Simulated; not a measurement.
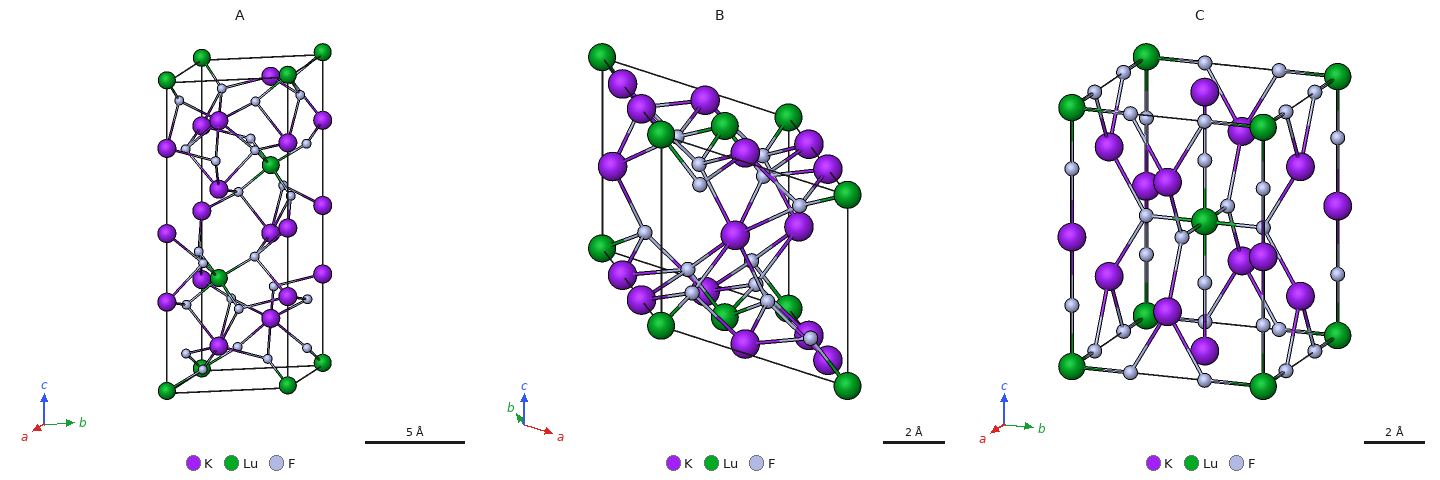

Three structures of K$_{3}$LuF$_{6}$, each relaxed to rest (conventional cells in solid outline, small ones repeated, each panel with its own scale). Method: DFT, PBEsol, plane waves, PAW, without spin polarisation.

Question: What are the structures shown?

Answer: A: 30 atoms a cell on a rhombohedral (trigonal R) lattice, R3; B: 20 atoms a cell on a base-centred monoclinic lattice, C2; C: 20 atoms a cell on a body-centred tetragonal lattice, I4/mmm.

Question: Which of these is lowest in energy, and how far above it do the others lie?

Answer: A, then B (+49 meV/atom) and C (+102 meV/atom), energies at zero smearing.

Question: Collect the results in a table.

Answer:
| panel | structure | E − E(lowest) (meV/atom) | volume (Å³/atom) | gap (eV) |
| --- | --- | --- | --- | --- |
| A | R3 | 0 | 18.8 | 5.57 |
| B | C2 | 49 | 22.0 | 5.53 |
| C | I4/mmm | 102 | 21.5 | 4.31 |

Some of these may be structure types tried for this composition rather than known phases, and the most stable form need not be among them. Gaps are taken on the k-mesh, the band path or extra points of each run.

Cost: 3 timed runs behind this (PBEsol relaxation; inputs of 10 atoms) needed 35 s to 2.8 min of wall time each, on 4 threads of various Arm Neoverse and Intel Xeon processors. Launch command: `dft run input.yaml --threads 4 --pin off --max-ram 4608MiB --backend cpu --events-out ev --progress --plain --runs-dir out`. The hosts were shared with other jobs. The program was a development build.
